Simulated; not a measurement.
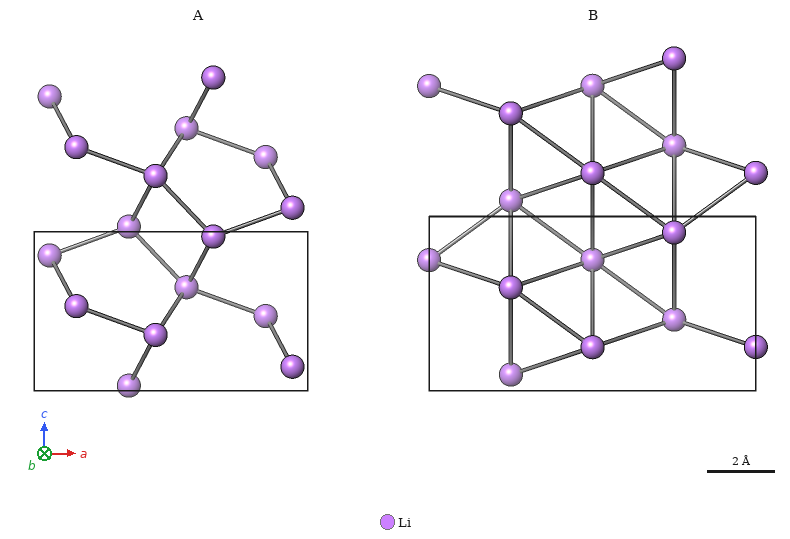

Two geometries of a crystal of Li (a generated structure, set up in Pnma), drawn at one scale. One is the start of a relaxation, the other its converged end. The picture is a ball-and-stick view of the cell of the calculation, repeated 1 × 1 × 2 with one cell outlined, seen along the b axis.

All numbers below come from an electronic-structure code, DFT PBE, scalar-relativistic, plane waves, PAW. Settings: plane-wave cutoff 420 eV; k-point mesh 6 × 10 × 8; occupations gaussian; smearing width 0.1 eV; no spin polarisation; cell and atoms relaxed; force threshold 0.01 eV/Å; at most 80 steps.

### Which one is relaxed?

Structure B is the relaxed one. After 12 accepted moves (14 points after the start) the energy has fallen by 1.929 eV per cell of the calculation. The largest force component goes from 0.31 to 0.0094 eV/Å. The pressure goes from 2.01 to −0.01 GPa. The SCF was repeated twice at an unchanged geometry on a basis and grid sized afresh for the cell, which shifted the energy by 2.7 meV per cell of the calculation at most. The largest moves relative to the cell, 1.00 Å, are those of Li atoms. Cell: a 8.266 → 9.862 Å (+19.3 %), b 3.825 → 3.120 Å (−18.4 %), c 4.802 → 5.258 Å (+9.5 %). Volume +6.6 %. Near-neighbour distances that change, for instance: Li–Li 3.978 → 3.051 Å, Li–Li 3.878 → 3.034 Å, Li–Li 3.825 → 3.120 Å, Li–Li 2.527 → 3.047 Å. Among the angles between lasting bonds that change: Li–Li–Li 176.6° → 119.7°, Li–Li–Li 102.3° → 60.2°, Li–Li–Li 77.7° → 119.8°. The space group, which depends on the tolerance, stays Pnma (No. 62). The run took 5.5 min on 1 thread of Arm Neoverse V1, with other jobs on the host, peak memory 0.58 GiB.
